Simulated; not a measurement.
**Wannier-function calculation, with input and output: AlGaP2**

The run: Wannier-function calculation of AlGaP2 (4 atoms in the cell). Method and program: maximally localised Wannier functions of PBE bands, plane waves, PAW, no spin polarisation.

The structure was built on a prototype by a generator; it need not be a known phase. The geometry comes from this level: r2SCAN. It belongs to a series of runs on one base structure; here: all s p, disentangled. Figures and captions count atoms from 1; the log counts them from 0 in places.

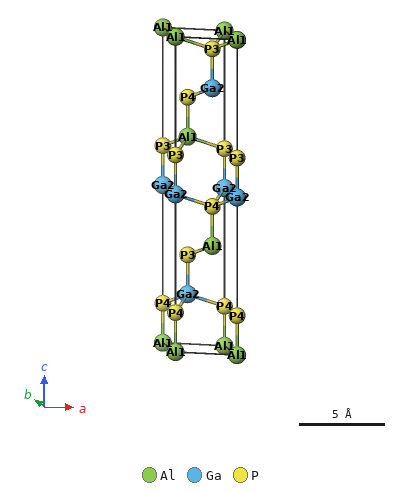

*The structure (ball-and-stick view of the cell 3 times as large as that of the calculation, set on its symmetry axes, seen slightly off an axis; atoms are numbered from 1 in the order of the input). An atom can appear more than once, as a periodic image.*

Input:
```yaml
crystal:
  lattice:
    - [1.9325469429, 1.1157564977, 6.3113310738]
    - [-1.9325469429, 1.1157564977, 6.3113310738]
    - [0.0, -2.2315129954, 6.3113310738]
  atoms:
    - { symbol: Al, position: [1.0001862369, 0.0001862369, 0.0001862369] }
    - { symbol: Ga, position: [0.4998881682, 0.4998881682, 0.4998881682] }
    - { symbol: P, position: [0.3749047532, 0.3749047532, 0.3749047532] }
    - { symbol: P, position: [0.8750208418, 0.8750208418, 0.8750208418] }
kpoints:
  mp_grid: { grid: [6, 6, 6] }
  band_path:
    path:
      - [[0.0, 0.0, 0.0], [-0.5, -0.5, -0.5], [-0.5, -0.1875022500597, -0.8124977499403]]
      - [[-0.1875022500597, 0.1875022500597, -0.5], [2.691756552473e-16, 3.751941446294e-16, -0.5], [0.0, 0.0, 0.0], [1.753205466929e-16, 0.3437511250298, -0.3437511250298]]
      - [[-0.3437511250298, 3.601525558012e-16, -0.6562488749702], [-0.5, 2.301067143401e-16, -0.5], [0.0, 0.0, 0.0]]
    npoints: 10
hamiltonian:
  xc: pbe
scf:
  occupations: { method: fixed }
  n_extra_bands: 16
output:
  forces: false
  stress: false
  eigenvalues: true
  wannier:
    kmesh: [6, 6, 6]
    projections:
      - { species: P, l: s, shell: 3 }
      - { species: P, l: p, shell: 3 }
      - { species: Ga, l: s, shell: 4 }
      - { species: Ga, l: p, shell: 4 }
      - { species: Al, l: s, shell: 3 }
      - { species: Al, l: p, shell: 3 }
    minimise: true
    write_hr: true
    conv_tol: 1.0e-08
    max_iter: 3000
    disentanglement: { window: [-19.99, 23.6], frozen_window: [-1.99, 9.1] }
  write_density: true
  write_potential: true
  elf: true
  volumetric_format: npy
```

File wannier.win:
```
! dft wannier90 interface
! projections by site (counted from 0) and shell: 2 3S, 3 3S, 2 3P, 3 3P, 1 4S, 1 4P, 0 3S, 0 3P
! states of the run's bands (counted from 1): 1-3, 6-36
num_bands = 34
num_wann  = 16
num_iter  = 2000
conv_tol = 1e-8
conv_window = 5
dis_win_min = -19.99
dis_win_max = 23.6
dis_froz_min = -1.99
dis_froz_max = 9.1
dis_num_iter = 10000
guiding_centres = true
ws_search_size = 3 2 2
write_hr = true

begin unit_cell_cart
Ang
       1.9325469428957536        1.115756497702452             6.3113310738
      -1.9325469428957536        1.115756497702452             6.3113310738
                      0.0       -2.231512995404903             6.3113310738
end unit_cell_cart

begin atoms_frac
Al              1.0001862369             0.0001862369             0.0001862369
Ga              0.4998881682             0.4998881682             0.4998881682
P               0.3749047532             0.3749047532             0.3749047532
P               0.8750208418             0.8750208418             0.8750208418
end atoms_frac

mp_grid = 6 6 6
```

Run on 4 threads of Arm Neoverse V1, 24 GiB of memory available, shared host.

Launch command:
```bash
dft run input.yaml --threads 4 --pin off --max-ram 3686MiB --backend cpu --events-out ev --progress --plain --runs-dir out
```

What the program printed:
```
basis.fft_grid_basis auto: the FFT boxes are laid along the combinations [[1, -1, 0], [0, 1, 0], [0, -1, 1]] of the cell's own vectors, 3.865, 6.694 and 3.865 Å long. The dense box has 27×45×27 points. Along the cell's own vectors, as sized, it would have 45×45×45, 2.78 times as many. Of the 6 symmetry operations that the crystal satisfies within crystal.symmetry.tolerance (time reversal apart; of a slab, those that keep its plane) the dense box along the cell's own vectors carries 6, and the one as laid loses 4 of those. basis.fft_grid_basis: typed keeps the cell's own vectors: state it where this run's energies or levels are differenced outside the engine with another run's, or held beside a run that keeps those vectors. Those combinations have planes normal to reciprocal vector 3, as the cell's own vectors have. Each planar average written beside output.write_density, output.write_potential has a row for each plane of the box: 27. The volumetric files lie along those combinations, not along the cell's own vectors: a cube or XSF file states them, and fields.json those of NumPy files.
scf.n_extra_bands = 16 over 13 filled bands (N_el = 26.0): the run solves 29 bands
Engine: dft, aarch64-unknown-linux-gnu
Pseudopotentials: kind: paw
Pseudopotential: Al, paw, valence charge 3, recommended cutoff 420 eV (normal), Al.paw
Pseudopotential: Ga, paw, valence charge 13, recommended cutoff 420 eV (normal), Ga.paw
Pseudopotential: P, paw, valence charge 5, recommended cutoff 420 eV (normal), P.paw
Functional definition: PBE
  parameter kappa = 0.804
  parameter beta = 0.06672455060314922
  exchange = pbe_x(kappa = kappa, mu = beta*pi^2/3)
  correlation = pbe_c(beta = beta)
Crystal: 4 atoms, lattice volume = 81.653 Å³
Basis set: ecut = 420 eV, 1617 PW (Γ), FFT grids on a1−a2, a2, −a2+a3
Bands: 29, of which v1, the nominal top of the filled ones, is band 13 counted from 1 (12 counted from 0)
Symmetry: 6 space group operations
Space group: R3m (ITA 160), of the structure as read, at distance tolerance 4.3e-5 Å
k-points: 32 of 216 (time reversal used)
Non-local potential: Al, projectors of the file, l = 0: 2, l = 1: 2, l = 2: 1
Non-local potential: Ga, projectors of the file, l = 0: 2, l = 1: 2, l = 2: 3, l = 3: 1
Non-local potential: P, projectors of the file, l = 0: 2, l = 1: 2, l = 2: 2
PAW form: soft (Blöchl's): semilocal exchange-correlation on the pseudo side does not see the compensation charge
PAW one-centre angular grid: Al, 110 points (default); XC on 64 Gauss nodes
PAW one-centre angular grid: Ga, 590 points (default); XC on 64 Gauss nodes
PAW one-centre angular grid: P, 110 points (default); XC on 64 Gauss nodes
Initial density: superposition of atomic densities (neutral atoms: chi_scale 0, normalization atom), corrected by the library's trained network
Initial wavefunctions: pseudopotential atomic-orbital guess
Functional: x = pbe(κ = 0.804, μ = 0.2195149727645171), c = pbe(β = 0.06672455060314922)
SCF iter   1: F=—  HF=-5833.973502 eV  |F-HF|=—  |Δ(HF+E_count)|=         —  Δρ=1.41e-3  dr2=3.18e-3  ethr=1.77e-3  ⟨swp⟩=5.0  Hψ=3820  notcnv=0  defer=438
preconditioner: auto → none  [insulator: Δε(μ)=1.584 eV  Ē_g=16.947 eV  n_scr=16 (ndim 8)  ℏωp=21.0 eV  f_vac=0.000  ε∞_Penn≈2.5]
SCF iter   2: F=—  HF=-5833.971733 eV  |F-HF|=—  |Δ(HF+E_count)|=   1.77e-3  Δρ=1.05e-3  dr2=9.06e-4  ethr=1.22e-5  ⟨swp⟩=2.7  Hψ=1728  notcnv=0  defer=448
SCF iter   3: F=—  HF=-5833.971451 eV  |F-HF|=—  |Δ(HF+E_count)|=   2.81e-4  Δρ=3.57e-4  dr2=9.54e-5  ethr=3.49e-6  ⟨swp⟩=2.0  Hψ=1161  notcnv=0  defer=440
SCF iter   4: F=—  HF=-5833.971516 eV  |F-HF|=—  |Δ(HF+E_count)|=   6.45e-5  Δρ=1.54e-4  dr2=5.22e-5  ethr=3.67e-7  ⟨swp⟩=2.0  Hψ=1215  notcnv=0  defer=430
SCF iter   5: F=—  HF=-5833.971503 eV  |F-HF|=—  |Δ(HF+E_count)|=   1.31e-5  Δρ=6.04e-5  dr2=3.01e-6  ethr=2.01e-7  ⟨swp⟩=2.1  Hψ=1053  notcnv=0  defer=426
SCF iter   6: F=—  HF=-5833.971505 eV  |F-HF|=—  |Δ(HF+E_count)|=   2.42e-6  Δρ=2.09e-5  dr2=2.53e-7  ethr=1.16e-8  ⟨swp⟩=2.0  Hψ=1051  notcnv=0  defer=432
SCF iter   7: F=-5833.971506 eV  HF=-5833.971506 eV  |F-HF|=2.38e-8  |Δ(HF+E_count)|=   2.61e-7  Δρ=6.24e-6  dr2=3.62e-8  ethr=3.85e-10  ⟨swp⟩=11.4  Hψ=6675  notcnv=0
SCF 1 converged in 7 iterations: F = -5833.971506 eV  dr2 = 3.62e-8
  greatest PAW one-centre occupation: 0.994 electrons in one spin orbital (limit 2), on the Ga atom at site 1 (counted from 0), in its partial waves of l = 2
```

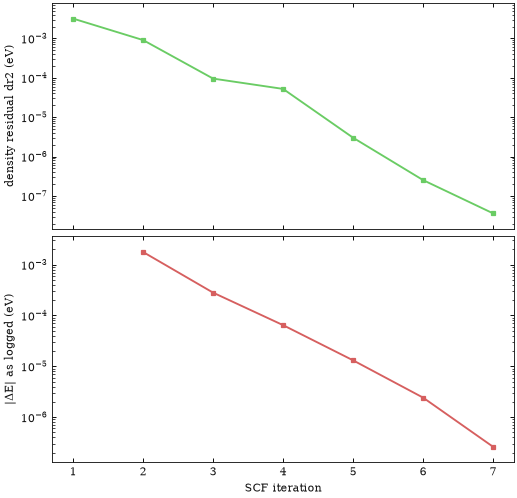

*Convergence of the self-consistent field: density residual dr2 and size of the energy change against the SCF iteration.*

The residual falls at every step.

```
NSCF: frozen V_eff on 73 k-points
NSCF: frozen V_eff on 34 k-points
the Wannier pass solved 34 of the 216 points of its mesh, and has the states at the others by symmetry: states obtained by the crystal's operations at points that were solved too leave a residual of 1.95e-13 eV (read by the count's bands and the next), within 5.56e-6 eV
NSCF: frozen V_eff on 34 k-points
the Wannier pass solved 34 of the 216 points of its mesh, and has the states at the others by symmetry: states obtained by the crystal's operations at points that were solved too leave a residual of 3.11e-13 eV (read by the count's bands and the next), within 5.56e-6 eV
SCF converged after 7 iterations
Free energy (F): -5833.971506 eV
Harris-Foulkes:  -5833.971506 eV  (|F-HF|=2.38e-8)
Internal energy: -5833.971506 eV  (E = F + TS)
E sigma→0 (E₀):  -5833.971506 eV
Fermi energy:    6.011191 eV
--- Per-component energies (eV) ---
  E_band       = -62.820830
  E_kinetic    = 279.931487
  E_local      = -2654.229952  (includes V_loc(G=0)·N_el)
  E_nonlocal   = 503.606558
  E_hartree    = 1223.750270
  E_xc         = -232.184131
  E_vxc        = -208.913277  (∫ρ·V_xc dr)
  E_paw        = -3595.496346  (= ΣΔE_a)
  E_vpaw       = -430.715359  (= ΣTr[D̂ρ^β])
  E_aug_tail   = -0.000106  (compensation charges beyond the density's cutoff)
  E_ewald      = -1359.349286
  E_smearing   = -0.000000  (= −TS)
  E_closure    = -0.000000  (closes the sum)
  Σ components = -5833.971506   (vs F -5833.971506, Δ=0.00e0)
--- Band table (eV; the first three rows and the last of 32) ---
  k-point 0: bands = ["-8.3518", "-8.2961", "-8.2961", "-8.2145", "-8.2145", "-5.9784", "-4.0843", "-0.0501", "5.0457", "5.0457", "5.9863", "6.0112", "6.0112", "7.8673", "8.9092", "10.2133", "10.2133", "10.2136", "10.7497", "10.7497", "14.2630", "15.1810", "15.1810", "15.4279", "17.4042", "17.4686", "17.4686", "18.2871", "18.3755"]
  k-point 1: bands = ["-8.3523", "-8.3024", "-8.2872", "-8.2193", "-8.2131", "-5.6745", "-3.8934", "0.1754", "3.5264", "4.2451", "4.7415", "5.4605", "5.5717", "8.9504", "9.6194", "10.0024", "10.8671", "11.0489", "11.2592", "11.6756", "13.7494", "14.2749", "15.0676", "16.0822", "16.3013", "16.7791", "17.9887", "18.1984", "19.2421"]
  k-point 2: bands = ["-8.3680", "-8.2998", "-8.2719", "-8.2279", "-8.2073", "-4.8366", "-3.5218", "0.3365", "2.0525", "2.2508", "4.2948", "4.4535", "4.6548", "8.6409", "9.1198", "10.6008", "11.7110", "12.2435", "12.2579", "13.4715", "13.6093", "14.7488", "15.0053", "15.1345", "16.5851", "17.7606", "20.3070", "20.9645", "21.0902"]
  k-point 31: bands = ["-8.3530", "-8.2962", "-8.2962", "-8.2144", "-8.2144", "-5.4500", "-5.0424", "2.2034", "2.7866", "5.2956", "5.2956", "5.6037", "5.6037", "8.3725", "9.0579", "10.8700", "10.8700", "10.9837", "10.9837", "12.3533", "12.8561", "14.3751", "14.3751", "14.8130", "14.8130", "16.0191", "16.2435", "19.1911", "19.5092"]
Wannier search: line search 1 of at most 3000: gauge-dependent spread (as the search counts it) 11.1181337 Å², largest recent change 5.4e0 Å² and fall left 2.6e-2 Å² against conv_tol 1.0e-8 Å², 0 stops escaped
```

File rho_z.tsv:
```
# z_ang	rho[e/angstrom^3]
# format = dft-planar-average/11
# lattice	1.932546943	1.115756498	6.311331074
# lattice	-1.932546943	1.115756498	6.311331074
# lattice	0.000000000	-2.231512995	6.311331074
# sites	4
# site	13	1.932546943	1.115756498	6.314857282
# site	31	0.000000000	0.000000000	9.464879188
# site	15	0.000000000	0.000000000	7.098444056
# site	15	0.000000000	0.000000000	16.567638687
0.000000	1.858066e-1
0.247934	1.899129e-1
0.495868	1.938121e-1
0.743802	1.983844e-1
0.991736	2.044319e-1
1.239670	2.114136e-1
1.487604	2.180542e-1
1.735538	2.244908e-1
1.983472	2.347577e-1
2.231406	2.602245e-1
2.479340	3.255758e-1
2.727274	4.621126e-1
2.975208	6.617793e-1
3.223142	8.256919e-1
3.471076	8.288142e-1
3.719010	6.703503e-1
3.966944	4.741755e-1
4.214878	3.388483e-1
4.462812	2.723063e-1
4.710746	2.427994e-1
4.958680	2.258658e-1
5.206614	2.120417e-1
5.454548	1.997103e-1
5.702482	1.897579e-1
5.950416	1.832489e-1
6.198350	1.808178e-1
6.446284	1.821817e-1
```

File wannier.spreads.toml:
```
omega_i_ang2 = 23.52041701048927
omega_d_ang2 = 0.07401937720962663
omega_od_ang2 = 3.3762868509142128
omega_total_ang2 = 26.970723238613107
least_projectability = 0.622702336478998
b_vectors_match_mmn = true
n_iter = 32
converged = true
rejected_fitted_steps = 1
dis_converged = true
dis_n_iter = 717
dis_n_moved = 0
dis_level_miss = 0.014426246796297549

[[wannier]]
r = [0.000000010618980948778688, -0.0000000014280566021049704, 15.959844951215663]
spread = 1.417884086397919

[[wannier]]
r = [0.5263570639156039, -0.3038923940084641, 16.843231551996503]
spread = 1.434101040287203

[[wannier]]
r = [-0.000000004119872229075116, 0.6077847899286242, 16.84323153829032]
spread = 1.434101049953881

[[wannier]]
r = [-0.5263570711602222, -0.30389239429810594, 16.843231529330467]
spread = 1.4341010575220707

[[wannier]]
r = [0.5121148164311524, -0.295669579022429, 7.256598523909601]
spread = 1.4496637717827525

[[wannier]]
r = [-0.000000051233531118541493, 0.5913392279513211, 7.256598517140325]
spread = 1.4496637834715713

[[wannier]]
r = [-0.5121147719341455, -0.29566965026203723, 7.256598507688696]
spread = 1.4496637943343131

[[wannier]]
r = [0.000000006240290119172538, 0.0000000011625758746544003, 6.439283741517042]
spread = 1.4821415864629017

[[wannier]]
r = [1.113495017222641, 1.5886363458132742, 6.031327021355881]
spread = 1.8781803213748347

[[wannier]]
r = [1.9325469437966372, 0.16999679910263132, 6.031327020521539]
spread = 1.8781803214996486

[[wannier]]
r = [2.7515988670940903, 1.588636348301017, 6.031327019703824]
spread = 1.8781803233279746

[[wannier]]
r = [1.932546943409282, 1.1157564977177905, 7.344640902643977]
spread = 1.883569206951904

[[wannier]]
r = [0.00000001416074366015076, -0.00000000032489668169556876, 10.221858443530552]
spread = 1.9388183385401874

[[wannier]]
r = [-0.6278978424668856, 0.36251699546892535, 9.175079569358491]
spread = 1.9874915175933694

[[wannier]]
r = [-0.000000011891241925774792, -0.7250339750988715, 9.175079559691744]
spread = 1.9874915189524671

[[wannier]]
r = [0.6278978404583593, 0.36251697979164, 9.175079549790441]
spread = 1.9874915201615977

[[curvature_check]]
after_line_search = 17
omega_tilde_before_ang2 = 5.8786453578667555
krylov_steps = 38
lowest_ritz_value_ang2 = -4.580663759609852
residual_ang2 = 1.2129220739068524e-17
settled = true
first_negative_step = 3
curvature_along_ang2 = -1.7892618612951536
angle_rad = 0.8332538842142133
omega_tilde_after_ang2 = 4.907962569825751
outcome = "escaped"

[[curvature_check]]
after_line_search = 32
omega_tilde_before_ang2 = 3.4503062281238392
krylov_steps = 26
lowest_ritz_value_ang2 = 0.6428707166397611
residual_ang2 = 5.717748371280215e-9
settled = true
outcome = "no-negative-curvature"
```

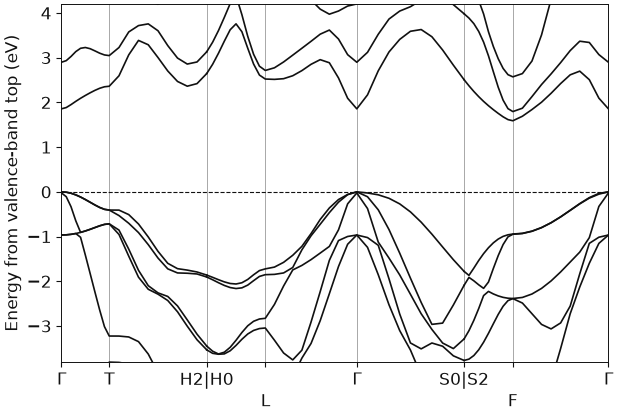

*Band structure along Γ–T–H2|H0–L–Γ–S0|S2–F–Γ, with energies from the valence-band top.*

There is a gap of 1.59 eV on this path, indirect, from Γ to F.

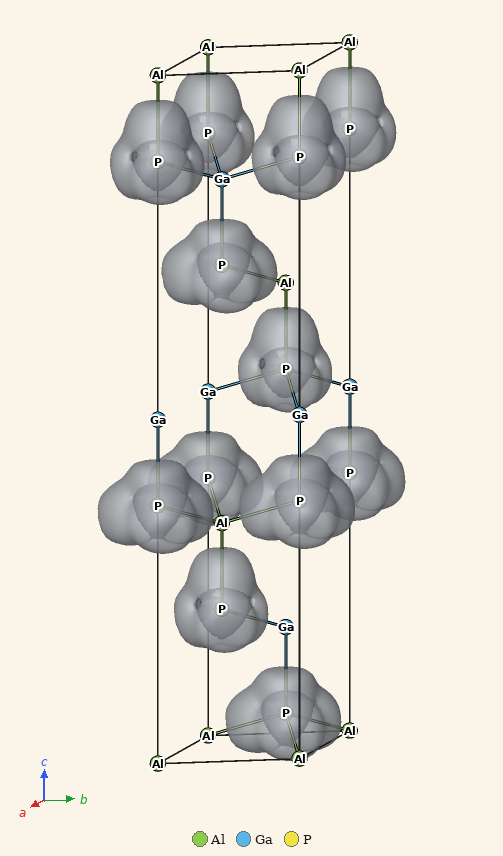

*Isosurface of the electron localisation function at 0.7 (grey), seen slightly off an axis. Core shells and regions of very low density are left out. Sticks mark near contacts. The outline is the cell set on symmetry axes.*

Values along the shortest contacts: Al–P (2.37 Å): the ELF peaks at about 0.95 between the atoms (localised, shared-pair bonding). The fields are those of the smooth PAW valence density.

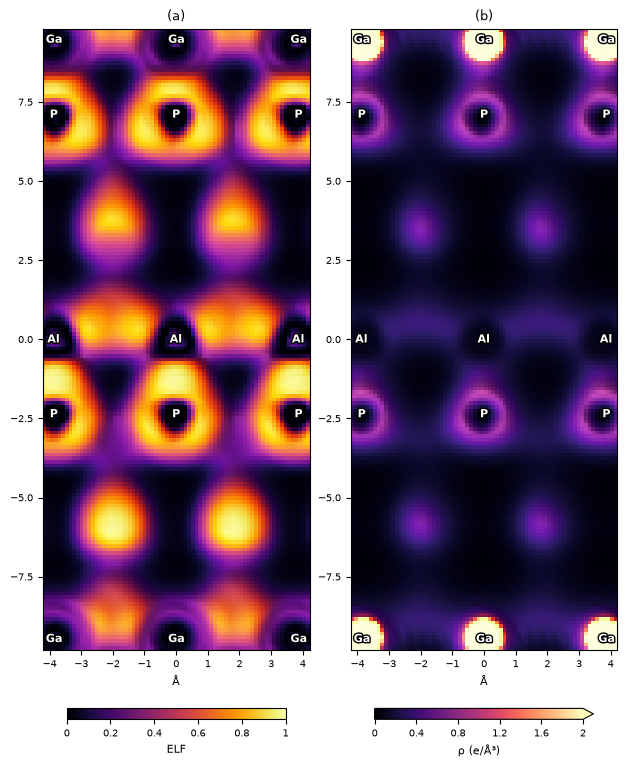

*(a) ELF; (b) valence electron density on the (010) plane of the conventional cell.*

The section cuts through Al, Ga and P sites. Al–P (2.37 Å): the density is about 0.53 e/Å³ at the midpoint; the ELF peaks at about 0.95 between the atoms, which marks a covalent bond. Ga–P (2.37 Å): the density is about 0.54 e/Å³ at the midpoint; the ELF peaks at about 0.90 between the atoms, which marks a covalent bond. Away from the nuclei the density in this plane falls to 0.02 e/Å³ at its lowest.

Key numbers:

```tsv
quantity	value
outcome	converged
space group (tolerance 0.01 Å)	R3m (160)
electrons treated	26
free energy	−5833.9715 eV
total spread of the Wannier functions	26.971 Å²
Fermi energy	6.011 eV
gap on the k-point mesh	1.59 eV
wall time	15 s (CPU time 55 s)
peak memory	0.59 GiB
```
